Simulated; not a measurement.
System: rutile-type MgF2, space group P4_2/mnm, 6 atoms in the cell; at the first point, a = 4.556 Å, c = 3.012 Å (tetragonal axes), relaxed at zero pressure beforehand. The cell is squeezed to set volumes, with shape and atoms relaxed at each and kept in this structure, whether or not it stays the stable one. Computed with an electronic-structure code: LDA, all-electron LAPW, no spin polarisation, no spin-orbit coupling, 7×7×10 k mesh.

**How will the gap change from 0.1 GPa to 153 GPa?**

The gap grows from 7.07 eV at 0.1 GPa to 11.09 eV at 153 GPa.

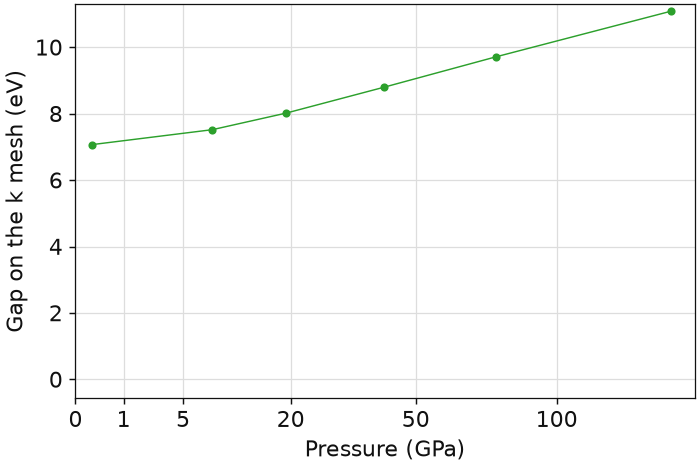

Smallest gap on the k mesh (the pressure axis goes as the square root).

| pressure | gap (eV) | V/V0 |
| --- | --- | --- |
| 0.1 GPa | 7.07 | 1.00 |
| 8 GPa | 7.52 | 0.94 |
| 19 GPa | 8.02 | 0.88 |
| 41 GPa | 8.80 | 0.80 |
| 76 GPa | 9.71 | 0.72 |
| 153 GPa | 11.09 | 0.62 |

LDA, GGA and most meta-GGA functionals understate gaps. A mesh with an odd division misses points of the zone boundary, where band edges can lie.

Cost: 6 timed runs behind this (inputs of 6 atoms) took 31 to 49 s of wall time each (median 32 s), on 2 threads of Arm Neoverse V1. The hosts were shared with other jobs. The program was a development build.
